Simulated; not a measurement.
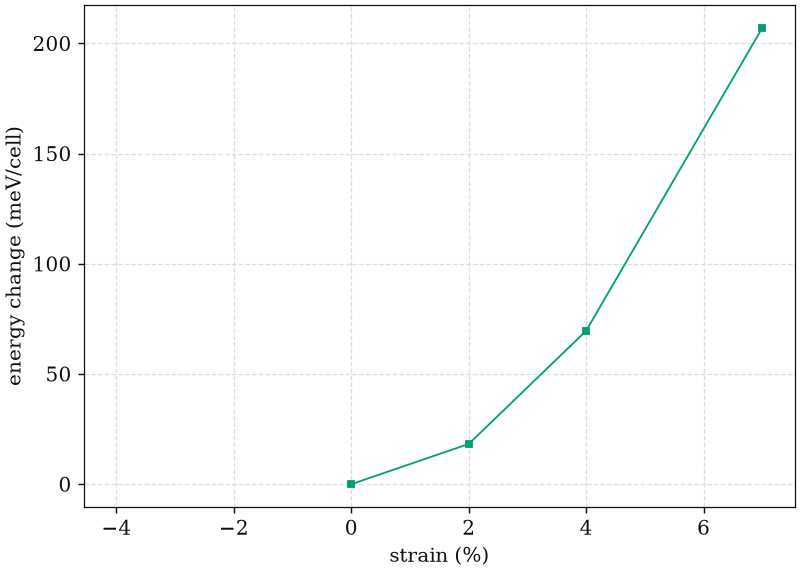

The figure shows the energy change against strain for TaTe₂ (a slab or sheet, periodic in two directions).

Structure:
```
CELL_PARAMETERS angstrom
3.61798 0.00000 0.00000
-1.80899 3.13326 0.00000
0.00000 0.00000 32.00000
ATOMIC_POSITIONS crystal
Ta 0.00000 0.00000 0.50000
Te 0.33333 0.66667 0.55797
Te 0.66667 0.33333 0.44203
```

Calculation: a free-standing sheet under strain in its plane, atoms relaxed at each strain, energy counts from the given unstrained cell, the sheet is isolated along c, plane waves with PAW datasets, Γ-centred k mesh. Level: PBE with D3(BJ), no spin polarisation.

```tsv
setting	value
wave cutoff	420 eV
k mesh	15×15×1
occupations	Gaussian
smearing width	0.1 eV
boundary	isolated
strain kind	biaxial
```

The points at strain −4 % and −2 % are left out of the plot. What values does the calculation give there?

```csv
strain (%),energy change (meV/cell)
-4,93
-2,20
```

Wall-clock times with 3 atoms in the input: PBE+D3(BJ) cell relaxation, 38 s; PBE+D3(BJ) relaxation (5 runs), 60 to 81 s each. They ran on one thread (processor not recorded). The times give a sense of scale, and aren't a controlled comparison. The program was a development build.
